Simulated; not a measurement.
Run report: Cd2SeS, Wannier-function calculation (part 2 of 2)

Continued. System: Cd2SeS (P3m1, 4 atoms in the cell). Method: maximally localised Wannier functions of PBE bands, plane waves, PAW, no spin polarisation; cutoff 420 eV, 6×6×4 k-mesh, fixed occupations. The structure was built on a prototype by a generator; it need not be a known phase. The geometry comes from this level: r2SCAN. It belongs to a series of runs on one base structure; here: metal d and anion p, disentangled.

Geometry of the input (Å; fractional positions):
```
4.2505  0.0000  0.0000
-2.1253  3.6811  0.0000
0.0000  0.0000  6.9294
S  0.6667  0.3333  0.0028
Se 0.3333  0.6667  0.4980
Cd 0.6667  0.3333  0.6352
Cd 0.3333  0.6667  0.1139
```

Output, continued
```
  k-point 23: bands = ["-94.6077", "-94.5043", "-55.6881", "-55.6743", "-55.6742", "-55.5794", "-55.5793", "-55.5661", "-39.5312", "-39.5268", "-39.5267", "-39.5178", "-39.5178", "-4.9968", "-4.9828", "-0.7352", "-0.7345", "-0.6947", "-0.6459", "-0.5430", "-0.5266", "-0.4745", "-0.4542", "-0.0218", "-0.0211", "2.8376", "3.0144", "4.3587", "4.7188", "5.6638", "5.9299", "10.8779", "10.9040", "12.5883", "12.7250", "13.0464", "13.6445", "15.7727", "15.8175", "16.0623", "16.2441", "18.6033", "18.9269", "20.3363", "20.7195", "20.7896", "21.9780"]
Wannier search: line search 1 of at most 3000: gauge-dependent spread (as the search counts it) 2.2149311 Å², largest recent change 5.2e-1 Å² and fall left 9.4e-2 Å² against conv_tol 1.0e-8 Å², 0 stops escaped
Wannier search: line search 100 of at most 3000: gauge-dependent spread (as the search counts it) 1.7673053 Å², largest recent change 4.3e-3 Å² and fall left 1.9e-2 Å² against conv_tol 1.0e-8 Å², 1 stop escaped
Wannier search: line search 200 of at most 3000: gauge-dependent spread (as the search counts it) 1.7452216 Å², largest recent change 7.0e-5 Å² and fall left 4.9e-4 Å² against conv_tol 1.0e-8 Å², 1 stop escaped
Wannier search: line search 300 of at most 3000: gauge-dependent spread (as the search counts it) 1.7441564 Å², largest recent change 3.7e-8 Å² and fall left 4.1e-7 Å² against conv_tol 1.0e-8 Å², 1 stop escaped
Wannier search: line search 400 of at most 3000: gauge-dependent spread (as the search counts it) 1.7441559 Å², largest recent change 9.5e-9 Å² and fall left 2.3e-7 Å² against conv_tol 1.0e-8 Å², 1 stop escaped
Wannier search: line search 500 of at most 3000: gauge-dependent spread (as the search counts it) 1.7441555 Å², largest recent change 6.4e-9 Å² and fall left 4.3e-8 Å² against conv_tol 1.0e-8 Å², 1 stop escaped
Wannier search: line search 600 of at most 3000: gauge-dependent spread (as the search counts it) 1.7441869 Å², largest recent change 1.2e-7 Å² and fall left 1.9e-5 Å² against conv_tol 1.0e-8 Å², 1 stop escaped
Wannier search: line search 700 of at most 3000: gauge-dependent spread (as the search counts it) 1.7441841 Å², largest recent change 3.1e-8 Å² and fall left 6.7e-5 Å² against conv_tol 1.0e-8 Å², 1 stop escaped
Wannier search: line search 800 of at most 3000: gauge-dependent spread (as the search counts it) 1.7441812 Å², largest recent change 2.1e-7 Å² and fall left 1.7e-4 Å² against conv_tol 1.0e-8 Å², 1 stop escaped
Wannier search: line search 900 of at most 3000: gauge-dependent spread (as the search counts it) 1.7441794 Å², largest recent change 2.2e-9 Å² and fall left 1.2e-6 Å² against conv_tol 1.0e-8 Å², 1 stop escaped
Wannier search: line search 1000 of at most 3000: gauge-dependent spread (as the search counts it) 1.7441787 Å², largest recent change 6.7e-9 Å² and fall left 3.5e-6 Å² against conv_tol 1.0e-8 Å², 1 stop escaped
Wannier search: line search 1100 of at most 3000: gauge-dependent spread (as the search counts it) 1.7441783 Å², largest recent change 3.8e-9 Å² and fall left 1.0e-6 Å² against conv_tol 1.0e-8 Å², 1 stop escaped
Wannier search: line search 1200 of at most 3000: gauge-dependent spread (as the search counts it) 1.7441779 Å², largest recent change 2.4e-10 Å² and fall left 1.4e-8 Å² against conv_tol 1.0e-8 Å², 1 stop escaped
Wannier search: line search 1300 of at most 3000: gauge-dependent spread (as the search counts it) 1.7441779 Å², largest recent change 1.4e-10 Å² and fall left 9.9e-8 Å² against conv_tol 1.0e-8 Å², 1 stop escaped
Wannier search: line search 1400 of at most 3000: gauge-dependent spread (as the search counts it) 1.7441781 Å², largest recent change 1.8e-11 Å² and fall left 4.6e-8 Å² against conv_tol 1.0e-8 Å², 1 stop escaped
WARN: [file] by an estimate from the overlaps, the levels of the selected subspace lie 0.028 eV from the frozen bands on average, midway between mesh points. Up to 0.02 eV counts as a good interpolation. More projections, another frozen window or a finer output.wannier.kmesh can bring them closer
WARN: [file] 184 periodic images of 184 elements of H(R) lie 4.88e-4 to 1.95e-3 Å beyond their element's nearest image, near the 9.77e-4 Å window within which an element is shared among its images; whether they share it moves the interpolated H(k) by 3.0e-2 eV (Frobenius norm, root mean square over the Brillouin zone); at the model's own mesh points H(k) does not change
```

File rho_z.tsv
```
# z_ang	rho[e/angstrom^3]
# format = dft-planar-average/11
# lattice	4.250544209	-0.000000000	0.000000000
# lattice	-2.125272105	3.681079265	0.000000000
# lattice	0.000000000	0.000000000	6.929425589
# sites	4
# site	16	2.125272105	1.227026422	0.019624401
# site	34	0.000000000	2.454052844	3.451190051
# site	48	2.125272105	1.227026422	4.401515690
# site	48	0.000000000	2.454052844	0.789451845
0.000000	3.870048e-1
0.144363	5.184556e-1
0.288726	7.369583e-1
0.433089	1.022868e0
0.577452	1.297838e0
0.721815	1.450667e0
0.866178	1.401771e0
1.010541	1.162286e0
1.154904	8.273517e-1
1.299267	5.114513e-1
1.443630	2.853571e-1
1.587993	1.577548e-1
1.732356	9.803176e-2
1.876719	7.352939e-2
2.021082	6.646525e-2
2.165445	7.046597e-2
2.309809	8.324747e-2
2.454172	1.052728e-1
2.598535	1.367798e-1
2.742898	1.853417e-1
2.887261	2.780511e-1
3.031624	4.646448e-1
3.175987	7.869760e-1
3.320350	1.159998e0
3.464713	1.337632e0
3.609076	1.202464e0
3.753439	9.689509e-1
3.897802	9.001476e-1
4.042165	1.039706e0
4.186528	1.265111e0
4.330891	1.415081e0
4.475254	1.377468e0
4.619617	1.149755e0
4.763980	8.227581e-1
4.908343	5.101444e-1
5.052706	2.849210e-1
5.197069	1.576071e-1
5.341432	9.886062e-2
5.485795	7.584009e-2
5.630158	7.104923e-2
5.774521	7.809246e-2
5.918884	9.544691e-2
6.063247	1.232382e-1
6.207610	1.606464e-1
6.351973	2.030248e-1
6.496336	2.435293e-1
6.640700	2.792622e-1
6.785063	3.190291e-1
```

File v_z.tsv
```
# z_ang	v_es[eV]	v_tot[eV]
# format = dft-planar-average/11
# xc	pbe
# density_cutoff_ev	1680
# datasets	S=:simpson_from_first_knot:soft	Se=:simpson_from_first_knot:soft	Cd=:simpson_from_first_knot:soft
# lattice	4.250544209	-0.000000000	0.000000000
# lattice	-2.125272105	3.681079265	0.000000000
# lattice	0.000000000	0.000000000	6.929425589
# sites	4
# site	16	2.125272105	1.227026422	0.019624401
# site	34	0.000000000	2.454052844	3.451190051
# site	48	2.125272105	1.227026422	4.401515690
# site	48	0.000000000	2.454052844	0.789451845
0.000000	1.975996e0	-8.927542e0
0.144363	9.882012e-1	-1.042811e1
0.288726	3.860968e-1	-1.132998e1
0.433089	3.438593e-1	-1.150440e1
0.577452	9.408382e-1	-1.091840e1
0.721815	1.966209e0	-9.716537e0
0.866178	3.045322e0	-8.182332e0
1.010541	4.019037e0	-6.525162e0
1.154904	4.980490e0	-4.708958e0
1.299267	6.000053e0	-2.755216e0
1.443630	7.108645e0	-6.719098e-1
1.587993	8.292815e0	1.432825e0
1.732356	9.414346e0	3.333869e0
1.876719	1.024698e1	4.578363e0
2.021082	1.071908e1	5.043988e0
2.165445	1.092013e1	5.094126e0
2.309809	1.085351e1	4.821205e0
2.454172	1.042562e1	3.976748e0
2.598535	9.495810e0	2.456132e0
2.742898	8.328474e0	6.649853e-1
2.887261	7.356876e0	-9.594461e-1
3.031624	6.661402e0	-2.320665e0
3.175987	6.090462e0	-3.546467e0
3.320350	5.478263e0	-4.737313e0
3.464713	4.649004e0	-6.069771e0
3.609076	3.636422e0	-7.489537e0
3.753439	2.671187e0	-8.753336e0
3.897802	1.945267e0	-9.650152e0
4.042165	1.630954e0	-1.004865e1
4.186528	1.880457e0	-9.766538e0
4.330891	2.609730e0	-8.815835e0
4.475254	3.438317e0	-7.534273e0
4.619617	4.214537e0	-6.113069e0
4.763980	5.059876e0	-4.459937e0
4.908343	6.006336e0	-2.623624e0
5.052706	7.069859e0	-6.172091e-1
5.197069	8.224872e0	1.427288e0
5.341432	9.329700e0	3.294922e0
5.485795	1.014905e1	4.408062e0
5.630158	1.059924e1	4.742666e0
5.774521	1.075968e1	4.836644e0
5.918884	1.062327e1	4.420748e0
6.063247	1.010520e1	3.338476e0
6.207610	9.041620e0	1.621458e0
6.351973	7.491803e0	-5.856046e-1
6.496336	5.854728e0	-2.884224e0
6.640700	4.446346e0	-5.021762e0
6.785063	3.177225e0	-7.047755e0
```

File wannier.spreads.toml
```
omega_i_ang2 = 21.14371966468127
omega_d_ang2 = 0.01610328351465378
omega_od_ang2 = 1.729248627571878
omega_total_ang2 = 22.8890715757678
least_projectability = 3.2986887146771614e-7
b_vectors_match_mmn = true
n_iter = 1446
converged = true
rejected_fitted_steps = 5
dis_converged = true
dis_n_iter = 1378
dis_n_moved = 0
dis_level_miss = 0.028195247987248578

[discontinuity]
vanishing_overlap_count = 1
max_spread_excess_ang2 = 0.0011738311616980024

[[wannier]]
r = [0.007027850642631288, 2.452591933450933, 0.804753684357978]
spread = 0.6121922848890753

[[wannier]]
r = [-0.007002176519676478, 2.4553586803294625, 0.804777063374172]
spread = 0.6122146895635661

[[wannier]]
r = [2.133062935825482, 1.230666063287029, 4.417691166307772]
spread = 0.6253796702887762

[[wannier]]
r = [2.1175354247203666, 1.2235232656822428, 4.41774898390617]
spread = 0.6254305719566098

[[wannier]]
r = [2.1413512933469088, 1.2270442312392358, 4.389719224155445]
spread = 0.649569598569073

[[wannier]]
r = [2.1091905501467325, 1.2270234855456903, 4.389719265075745]
spread = 0.6495718676920852

[[wannier]]
r = [0.012238125165059307, 2.4539908595106295, 0.7777941930018567]
spread = 0.6530075484354514

[[wannier]]
r = [-0.012245201704751942, 2.454132528813065, 0.7777950497832925]
spread = 0.6530168560710399

[[wannier]]
r = [-0.000002393529100387605, 2.4542722937474863, 0.7822080589809698]
spread = 1.233068911762098

[[wannier]]
r = [2.1252612114799456, 1.2268251405472586, 4.395687117057735]
spread = 2.0415353778590806

[[wannier]]
r = [2.2812496979871644, 1.2444890399269684, 0.10034151105054778]
spread = 2.237524093876112

[[wannier]]
r = [1.9693022227854764, 1.24443953095544, 0.10034414510573159]
spread = 2.237541102780777

[[wannier]]
r = [2.1252505013013088, 1.1969779539443517, -0.1626081427176966]
spread = 2.29382194074335

[[wannier]]
r = [0.16865647934965583, 2.431836955710144, 3.5743513863772165]
spread = 2.546302891928395

[[wannier]]
r = [-0.16865607610911945, 2.4318363568433097, 3.574352985065889]
spread = 2.546316208340823

[[wannier]]
r = [-0.000005343534832531297, 2.492674288722826, 3.249045235691864]
spread = 2.6725779610121663

[[curvature_check]]
after_line_search = 63
omega_tilde_before_ang2 = 1.7890136496832865
krylov_steps = 86
lowest_ritz_value_ang2 = -0.012307179348831078
residual_ang2 = 2.9131587711454197e-14
settled = true
first_negative_step = 14
curvature_along_ang2 = -0.012127985065183472
angle_rad = 0.21172290283725098
omega_tilde_after_ang2 = 1.7883109004830389
outcome = "escaped"

[[curvature_check]]
after_line_search = 1446
omega_tilde_before_ang2 = 1.7441780799248336
krylov_steps = 93
lowest_ritz_value_ang2 = 3.063177749630259e-6
residual_ang2 = 2.056545726219507e-14
settled = true
outcome = "no-negative-curvature"
```

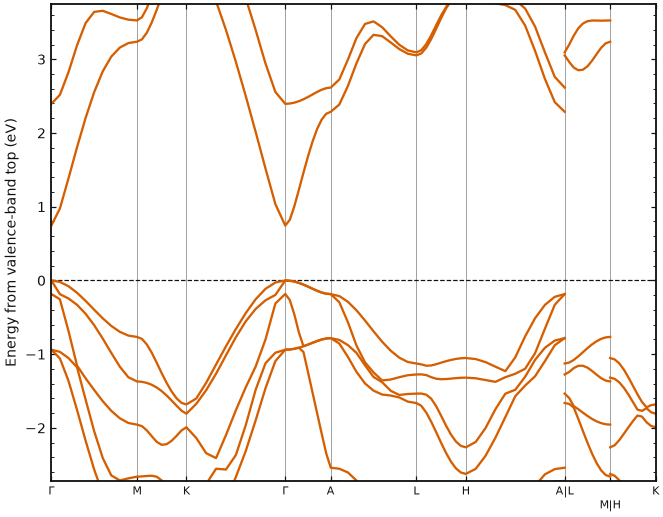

Figure 1. Band structure along Γ–M–K–Γ–A–L–H–A|L–M|H–K, with energies from the valence-band top. There is a gap of 0.74 eV on this path, direct, at Γ.

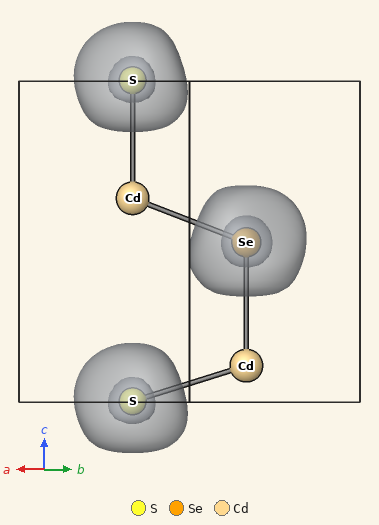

Figure 2. Isosurface of the electron localisation function at 0.65 (grey), seen along [110]. Only the valence region is drawn (cores and ρ < 0.01 e/Å³ removed). Sticks mark near contacts. The outline is the cell set on symmetry axes. Along the contacts the grid gives the following. Cd–S (2.55 Å): the ELF is about 0.35 at the midpoint. Cd–Se (2.63 Å): the ELF is about 0.40 at the midpoint. The plotted fields are those of the smooth pseudo-waves, so they aren't physical inside the PAW spheres.

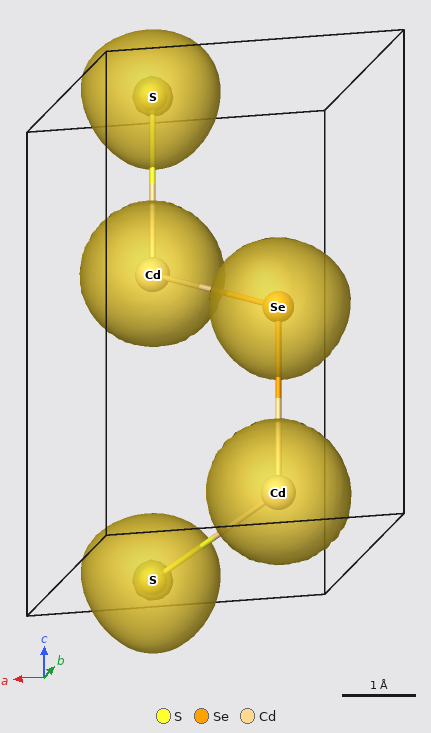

Figure 3. Isosurface of the valence charge density (pseudo) at 0.6 e/Å³ (yellow), seen at an oblique angle. Sticks mark near contacts. The outline is the cell set on symmetry axes. At this value the density breaks into separate islands; it holds about 80 % of the electrons treated as valence (semicore included). It is pinched off along the Cd–S (2.55 Å) and Cd–Se (2.63 Å) contacts. On the grid the lowest density along these lines, outside the cores, is 0.4 e/Å³ (Cd–S, 2.55 Å) and 0.38 e/Å³ (Cd–Se, 2.63 Å).

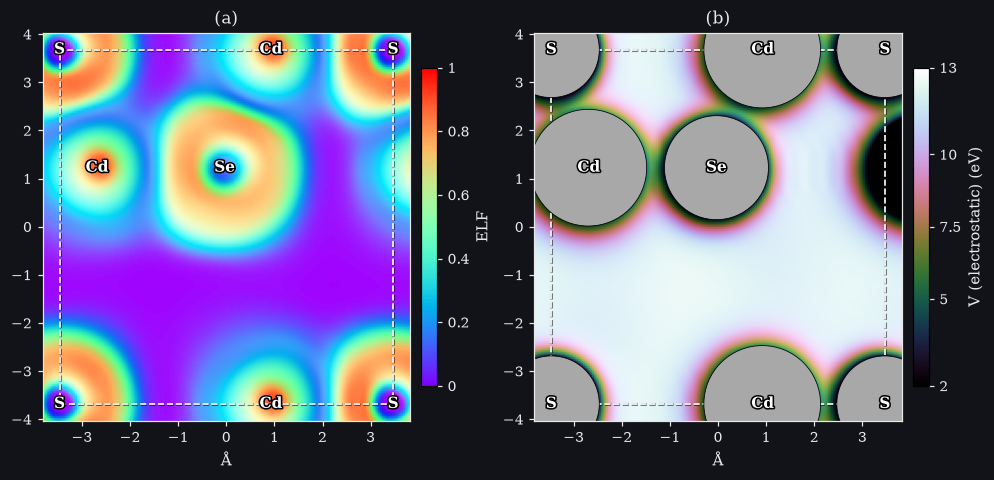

Figure 4. (a) electron localisation function; (b) electrostatic potential energy of an electron on the (110) plane of the conventional cell. Grey discs, where drawn, cover atomic cores. Cd–S (2.55 Å): the ELF is about 0.35 at the midpoint. Cd–Se (2.63 Å): the ELF is about 0.40 at the midpoint. The strong features right at Cd lie inside the PAW spheres (semicore, d or f shells) and say nothing about bonding. Outside the cores the potential energy rises away from the atoms and is highest about 2.5 Å from the nearest atoms; outside the discs it spans about 10 eV, and its zero is arbitrary.

The run behind this (4 atoms in its input) took 23 s of wall time on 4 threads of Arm Neoverse V2, with a peak memory of 0.58 GiB. Command: `dft run input.yaml --threads 4 --pin off --max-ram 3686MiB --backend cpu --events-out ev --progress --plain --runs-dir out`. The host was shared, so the time is rough. The program was a development build.
